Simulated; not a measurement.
Single-point calculation, with input and output: LaTe$_{2}$ (part 1 of 2)

- system: LaTe$_{2}$ (P4/nmm, 6 atoms in the cell)
- method: DFT PBE, spin-orbit coupling, plane waves, PAW

It belongs to a series of runs on one base structure; here: spin-orbit coupling: topological invariants. Figures and captions count atoms from 1; the log counts them from 0 in places.

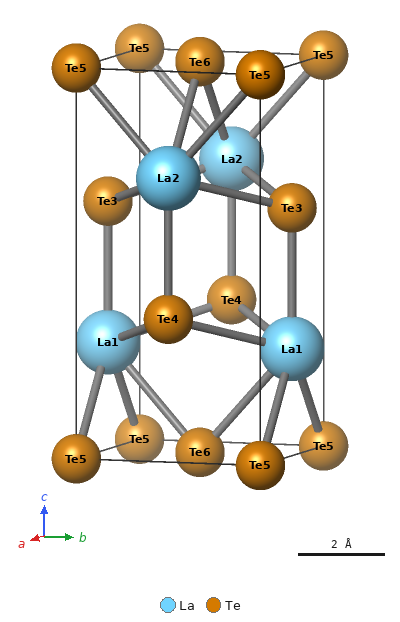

Figure 1. The input geometry (ball-and-stick view of the cell of the calculation, seen slightly off an axis; atoms are numbered from 1 in the order of the input).

## Key numbers

| quantity | value |
| --- | --- |
| outcome | converged |
| space group (tolerance 0.01 Å) | P4/nmm (129) |
| electrons treated | 86 |
| free energy | −40449.8608 eV |
| Fermi energy | 10.959 eV |
| gap on the k-point mesh | none (metallic) |
| net moment of the cell | 0.00 μB |
| integrated absolute moment | 0.00 μB |
| pressure | 0.81 GPa |
| largest force (length of the vector) | 0.112 eV/Å |
| hardware | 8 threads of AMD EPYC (Zen 5), 32 GiB of memory available, shared host |
| wall time | 7.1 min (CPU time 42 min) |
| peak memory | 8.6 GiB |

## Input file
```yaml
crystal:
  lattice:
    - [4.5516884205, 0.0, 0.0]
    - [0.0, 4.5516884205, 0.0]
    - [0.0, 0.0, 9.1933979309]
  atoms:
    - { symbol: La, position: [0.5, 0.0, 0.273665036] }
    - { symbol: La, position: [0.0, 0.5, 0.726334964] }
    - { symbol: Te, position: [0.5, 0.0, 0.6342906095] }
    - { symbol: Te, position: [0.0, 0.5, 0.3657093905] }
    - { symbol: Te, position: [0.0, 0.0, 0.0] }
    - { symbol: Te, position: [0.5, 0.5, 0.0] }
basis:
  ecutwfc: 420
  ecutrho_ratio: 4
kpoints:
  mp_grid: { grid: [4, 4, 2] }
hamiltonian:
  xc: pbe
scf:
  occupations: { method: gaussian, width: 0.05 }
output:
  forces: true
  stress: true
  eigenvalues: true
  populations: true
  hubbard: { sites: [{ species: La, l: f }] }
  topological_invariants: true
magnetization:
  noncollinear: true
  spin_orbit: true
```

Launch command:
```bash
dft run input.yaml --threads 8 --pin off --max-ram 15360MiB --backend cpu --events-out ev --progress --plain --runs-dir out
```

## Log
```
La: projections on atomic orbitals take those of the free atom [Kr 4d10] 4f0 5s2 5p6 5d1 6s2, of charge +0.00 (hamiltonian.pseudopotentials.projection_atoms); the dataset's partial waves leave at most 8.5e-6 of an orbital's norm unspanned inside its sphere
band count auto-derived: 130 (N_el = 86.0; filled up to band 86; 104 without output.topological_invariants, output.pair_interaction, output.eigenstates.de_dk, output.active_space.bands or, under a hybrid functional, output.transmission)
Engine: dft, x86_64-unknown-linux-gnu
Pseudopotentials: kind: paw_fr
Pseudopotential: La, paw_fr, valence charge 11, recommended cutoff 420 eV (normal), La.paw#standard-fr
Pseudopotential: Te, paw_fr, valence charge 16, recommended cutoff 420 eV (normal), Te.paw#standard-fr
Functional definition: PBE
  parameter kappa = 0.804
  parameter beta = 0.06672455060314922
  exchange = pbe_x(kappa = kappa, mu = beta*pi^2/3)
  correlation = pbe_c(beta = beta)
non-collinear run that drives no moment, with spin-orbit: no starting moment large enough to seed its density (crystal.atoms[].spin), no starting occupations that ask for one, no magnetisation constraint and no magnetic field, so the semilocal B_xc is pinned to zero
Crystal: 6 atoms, lattice volume = 190.468 Å³
Basis set: ecut = 420 eV, 3711 PW (Γ), exchange–correlation on 64×64×128 points (8 copies of the dense FFT grid, shifted against one another)
Bands: 130, of which v1, the nominal top of the filled ones, is band 86 counted from 1 (85 counted from 0)
Symmetry: 16 space group operations + 16 with time reversal
Magnetic group: BNS 129.412 (UNI 1072), of the structure as read, at distance tolerance 5.8e-5 Å
k-points: 12 of 32
Projection manifold: j_resolved (fully-relativistic pseudo-atomic orbitals)
Non-local potential: La, projectors of the file, l = 0: 3, l = 1: 4, l = 2: 4, l = 3: 6
Non-local potential: Te, projectors of the file, l = 0: 2, l = 1: 4, l = 2: 4, l = 3: 4
PAW form: soft (Blöchl's): semilocal exchange-correlation on the pseudo side does not see the compensation charge
PAW one-centre angular grid: La, 590 points (default); XC on 64 Gauss nodes
PAW one-centre angular grid: Te, 590 points (default); XC on 64 Gauss nodes
Initial density: superposition of atomic densities (chi_scale 0.1, normalization cell, long waves kept (reshape's long-wave potential 0.15 eV rms))
Initial wavefunctions: pseudopotential atomic-orbital guess
Functional: x = pbe(κ = 0.804, μ = 0.2195149727645171), c = pbe(β = 0.06672455060314922)
SCF iter   1: F=—  HF=-40454.274874 eV  |F-HF|=—  |Δ(HF+E_count)|=         —  Δρ=8.33e-2  dr2=4.33e1  dr2_m=0.00e0 (ungated)  ethr=3.10e-3  |M|=0.00e0 ∫|m|=0.00e0 μB  |m|>n=0.0e0 m-floor=0.0e0 τ_xc=0.0e0  β_m=0.30  ⟨swp⟩=6.2  Hψ=3586  notcnv=0  defer=10
preconditioner: auto → Resta (q_TF=auto, 2.390 Å⁻¹)  ε∞=8.6  [insulator: Δε(μ)=0.056 eV  Ē_g=5.330 eV  σ=0.050 eV  W_gap=0.56  n_scr=46 (ndim 8)  ℏωp=14.7 eV  f_vac=0.000  D(μ)=21.01/eV (n_scr^D=296)  ε∞_Penn≈8.6]
spin=Noncollinear: Resta preconditioning applied to the charge; magnetization (m_x, m_y, m_z) channels mix plain (no charge-response kernel on spin).
SCF iter   2: F=—  HF=-40450.566505 eV  |F-HF|=—  |Δ(HF+E_count)|=    3.71e0  Δρ=2.59e-2  dr2=2.61e0  dr2_m=0.00e0 (ungated)  ethr=3.10e-3  |M|=0.00e0 ∫|m|=0.00e0 μB  |m|>n=0.0e0 m-floor=0.0e0 τ_xc=0.0e0  β_m=0.30  ⟨swp⟩=4.2  Hψ=1550  notcnv=0  defer=238
SCF iter   3: F=—  HF=-40450.216488 eV  |F-HF|=—  |Δ(HF+E_count)|=   3.50e-1  Δρ=1.84e-2  dr2=1.33e0  dr2_m=0.00e0 (ungated)  ethr=3.03e-3  |M|=0.00e0 ∫|m|=0.00e0 μB  |m|>n=0.0e0 m-floor=0.0e0 τ_xc=0.0e0  β_m=0.61  ⟨swp⟩=2.5  Hψ=972  notcnv=0  defer=332
SCF iter   4: F=—  HF=-40449.860821 eV  |F-HF|=—  |Δ(HF+E_count)|=   3.56e-1  Δρ=2.93e-3  dr2=2.83e-2  dr2_m=0.00e0 (ungated)  ethr=1.54e-3  |M|=0.00e0 ∫|m|=0.00e0 μB  |m|>n=0.0e0 m-floor=0.0e0 τ_xc=0.0e0  β_m=0.80  ⟨swp⟩=4.0  Hψ=1097  notcnv=0  defer=380
SCF iter   5: F=—  HF=-40449.861029 eV  |F-HF|=—  |Δ(HF+E_count)|=   2.08e-4  Δρ=1.16e-3  dr2=4.65e-3  dr2_m=0.00e0 (ungated)  ethr=3.29e-5  |M|=0.00e0 ∫|m|=0.00e0 μB  |m|>n=0.0e0 m-floor=0.0e0 τ_xc=0.0e0  β_m=0.90  ⟨swp⟩=2.9  Hψ=1086  notcnv=0  defer=424
SCF iter   6: F=—  HF=-40449.860689 eV  |F-HF|=—  |Δ(HF+E_count)|=   3.40e-4  Δρ=3.27e-4  dr2=4.49e-4  dr2_m=0.00e0 (ungated)  ethr=5.40e-6  |M|=0.00e0 ∫|m|=0.00e0 μB  |m|>n=0.0e0 m-floor=0.0e0 τ_xc=0.0e0  β_m=0.95  ⟨swp⟩=2.5  Hψ=812  notcnv=0  defer=424
SCF iter   7: F=—  HF=-40449.860679 eV  |F-HF|=—  |Δ(HF+E_count)|=   1.04e-5  Δρ=9.36e-5  dr2=3.16e-5  dr2_m=0.00e0 (ungated)  ethr=5.22e-7  |M|=0.00e0 ∫|m|=0.00e0 μB  |m|>n=0.0e0 m-floor=0.0e0 τ_xc=0.0e0  β_m=0.88  ⟨swp⟩=2.0  Hψ=1035  notcnv=0  defer=424
SCF iter   8: F=—  HF=-40449.860751 eV  |F-HF|=—  |Δ(HF+E_count)|=   7.22e-5  Δρ=3.50e-5  dr2=4.50e-6  dr2_m=0.00e0 (ungated)  ethr=3.68e-8  |M|=0.00e0 ∫|m|=0.00e0 μB  |m|>n=0.0e0 m-floor=0.0e0 τ_xc=0.0e0  β_m=0.94  ⟨swp⟩=2.0  Hψ=1196  notcnv=0  defer=424
SCF iter   9: F=—  HF=-40449.860751 eV  |F-HF|=—  |Δ(HF+E_count)|=   5.18e-7  Δρ=1.13e-5  dr2=4.22e-7  dr2_m=0.00e0 (ungated)  ethr=5.23e-9  |M|=0.00e0 ∫|m|=0.00e0 μB  |m|>n=0.0e0 m-floor=0.0e0 τ_xc=0.0e0  β_m=0.97  ⟨swp⟩=2.0  Hψ=723  notcnv=0  defer=424
SCF iter  10: F=-40449.860751 eV  HF=-40449.860751 eV  |F-HF|=1.22e-8  |Δ(HF+E_count)|=   6.94e-8  Δρ=2.87e-6  dr2=2.58e-8  dr2_m=0.00e0 (ungated)  ethr=1.16e-10  |M|=0.00e0 ∫|m|=0.00e0 μB  |m|>n=0.0e0 m-floor=0.0e0 τ_xc=0.0e0  ⟨swp⟩=12.6  Hψ=4791  notcnv=0
Converged-ψ floor refinement (derivative, response, wavefunction or occupation consumer): ⟨swp⟩=6.8  Hψ=6469  notcnv=0
SCF 1 converged in 10 iterations: F = -40449.860751 eV  dr2 = 2.58e-8
  greatest PAW one-centre occupation: 0.998 electrons in one spin orbital (limit 2), on the Te atom at site 4 (counted from 0), in its partial waves of l = 2
```

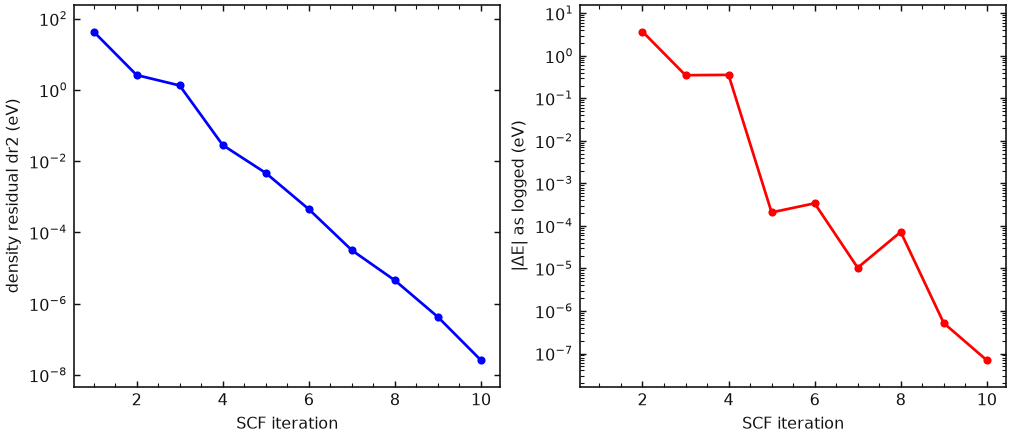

Figure 2. Convergence of the self-consistent field: density residual dr2 and size of the energy change against the SCF iteration. The residual falls at every step.

```
NSCF: frozen V_eff on 3 k-points
SCF converged after 10 iterations
Magnetization: |M| = 0.0000 μB,  M = (+0.0000, +0.0000, +0.0000) μB
Absolute magnetization: 0.0000 μB (∫|m|)
  site 0: m = (+0.0000, +0.0000, +0.0000) μB, |m| = 0.0000 μB  (R = 1.37 Å)
  site 1: m = (+0.0000, +0.0000, +0.0000) μB, |m| = 0.0000 μB  (R = 1.37 Å)
  site 2: m = (+0.0000, +0.0000, +0.0000) μB, |m| = 0.0000 μB  (R = 1.37 Å)
  site 3: m = (+0.0000, +0.0000, +0.0000) μB, |m| = 0.0000 μB  (R = 1.37 Å)
  site 4: m = (+0.0000, +0.0000, +0.0000) μB, |m| = 0.0000 μB  (R = 1.33 Å)
  site 5: m = (+0.0000, +0.0000, +0.0000) μB, |m| = 0.0000 μB  (R = 1.33 Å)
Free energy (F): -40449.860751 eV
Harris-Foulkes:  -40449.860751 eV  (|F-HF|=1.22e-8)
Internal energy: -40449.857884 eV  (E = F + TS)
E sigma→0 (E₀):  -40449.859317 eV
Entropy (-TS):   -0.002868 eV (-0.478 meV/atom)
Fermi energy:    10.958929 eV
--- Per-component energies (eV) ---
  E_band       = -1006.132064
  E_kinetic    = 1106.934494
  E_local      = -5566.971478  (includes V_loc(G=0)·N_el)
  E_nonlocal   = -1044.621198
  E_hartree    = 3432.789175
  E_xc         = -777.558961
  E_vxc        = -713.870138  (∫ρ·V_xc dr)
  E_paw        = -29507.785504  (= ΣΔE_a)
  E_vpaw       = -1653.186621  (= ΣTr[D̂ρ^β])
  E_aug_tail   = -0.000674  (compensation charges beyond the density's cutoff)
  E_ewald      = -8092.643737
  E_smearing   = -0.002868  (= −TS)
  E_closure    = -0.000000  (closes the sum)
  Σ components = -40449.860751   (vs F -40449.860751, Δ=0.00e0)
--- Forces (eV/Å), atoms counted from 1 ---
  atom   1  La     0.00000000     0.00000000     0.11192028
  atom   2  La     0.00000000     0.00000000    -0.11192028
  atom   3  Te    -0.00000000     0.00000000    -0.01283278
  atom   4  Te    -0.00000000     0.00000000     0.01283278
  atom   5  Te     0.00000000     0.00000000     0.00000000
  atom   6  Te     0.00000000     0.00000000     0.00000000
  max |Σ_I F_I| component: 4.34e-19 eV/Å
--- Stress (GPa, compression-positive) ---
        0.494594       0.000000       0.000000
        0.000000       0.494594       0.000000
        0.000000       0.000000       1.442021
  P = ⅓ Tr σ = 0.8104 GPa (8.104 kbar)
--- Band table (eV; the first three rows and the last of 12) ---
  k-point 0: bands = ["-27.0997", "-27.0997", "-27.0811", "-27.0811", "-27.0043", "-27.0043", "-27.0013", "-27.0013", "-26.1381", "-26.1381", "-26.1374", "-26.1374", "-26.1189", "-26.1189", "-26.1185", "-26.1185", "-25.6590", "-25.6590", "-25.6316", "-25.6316", "-25.5698", "-25.5698", "-25.5643", "-25.5643", "-25.5377", "-25.5377", "-25.5236", "-25.5236", "-24.6796", "-24.6796", "-24.6789", "-24.6789", "-24.6600", "-24.6600", "-24.6583", "-24.6583", "-24.6552", "-24.6552", "-24.6545", "-24.6545", "-22.0828", "-22.0828", "-22.0783", "-22.0783", "-7.5452", "-7.5452", "-7.5010", "-7.5010", "-5.2731", "-5.2731", "-5.0976", "-5.0976", "-5.0668", "-5.0668", "-5.0454", "-5.0454", "-1.8858", "-1.8858", "0.0937", "0.0937", "0.4365", "0.4365", "1.4697", "1.4697", "6.3666", "6.3666", "6.5617", "6.5617", "6.8470", "6.8470", "7.6559", "7.6559", "8.6079", "8.6079", "8.7356", "8.7356", "9.0621", "9.0621", "9.5137", "9.5137", "10.1562", "10.1562", "10.6008", "10.6008", "10.8799", "10.8799", "11.5459", "11.5459", "11.8996", "11.8996", "12.0182", "12.0182", "12.2696", "12.2696", "12.4357", "12.4357", "12.4695", "12.4695", "12.5547", "12.5547", "12.6520", "12.6520", "12.6559", "12.6559", "12.6943", "12.6943", "12.7374", "12.7374", "12.7946", "12.7946", "12.8631", "12.8631", "12.8877", "12.8877", "12.9577", "12.9577", "12.9660", "12.9660", "12.9689", "12.9689", "13.0474", "13.0474", "13.0722", "13.0722", "13.4692", "13.4692", "13.5751", "13.5751", "13.7428", "13.7428"]
```
